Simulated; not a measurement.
System: BN, space group P6_3mc (No. 186) (cell built by us, not taken from a database).

Structure:
```
CELL_PARAMETERS angstrom
2.54510 0.00000 0.00000
-1.27255 2.20412 0.00000
0.00000 0.00000 8.36592
ATOMIC_POSITIONS crystal
B 0.00000 0.00000 0.00040
B 0.33333 0.66667 0.24971
B 0.00000 0.00000 0.50040
B 0.66667 0.33333 0.74971
N 0.00000 0.00000 0.18698
N 0.33333 0.66667 0.43791
N 0.00000 0.00000 0.68698
N 0.66667 0.33333 0.93791
```

Method: Born effective charges by linear response at the zone centre, in units of the proton charge, Cartesian axes of the given cell; DFT, PBEsol, plane waves, PAW. Level: PBEsol, no spin polarisation.

- periodic directions: 3
- potentials: PAW
- wave cutoff: 420 eV
- k mesh: 9×9×4

What does the calculation give for the mean Born effective charge of each atom? The cases: B 1; B 2; B 3; B 4; N 1; N 2; N 3; N 4.

B 1 and B 3 share the largest size, 1.90 e, and the charges add up to 0.00 e. The diagonal components of each atom differ by at most 0.09 e.

```
atom  mean Born effective charge (e)  Born charge xx (e)  Born charge zz (e)
 B 1                            1.90               1.873               1.960
 B 2                            1.86               1.862               1.870
 B 3                            1.90               1.873               1.960
 B 4                            1.86               1.862               1.870
 N 1                           -1.89              -1.866              -1.925
 N 2                           -1.88              -1.869              -1.905
 N 3                           -1.89              -1.866              -1.925
 N 4                           -1.88              -1.869              -1.905
```

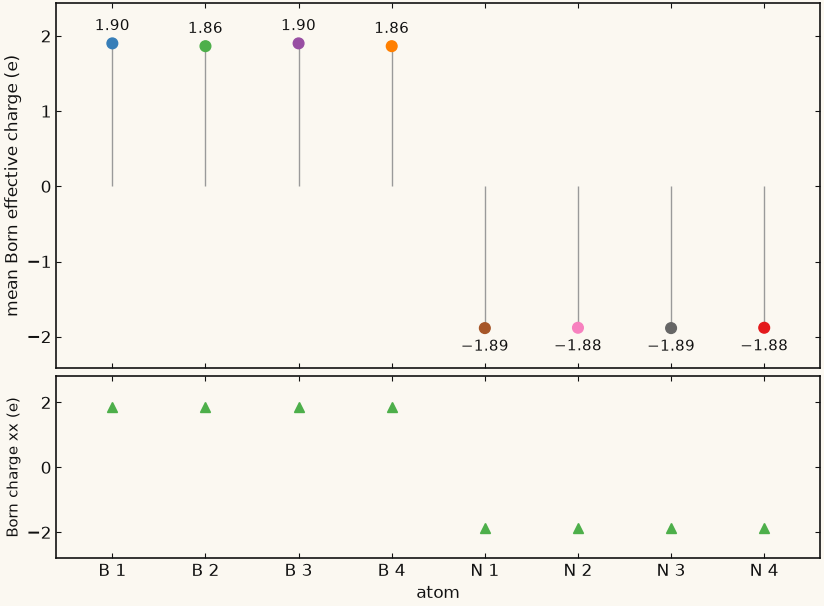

Cost: the PBEsol phonon run behind this took 48 s of wall time on 4 threads of Intel Xeon Platinum 8488C (Sapphire Rapids), with a peak memory of 0.89 GiB. Command: `dft run input.yaml --threads 4 --pin off --max-ram 7372MiB --backend cpu --events-out ev --progress --plain --runs-dir out`. The host was shared with other jobs. The program was a development build.
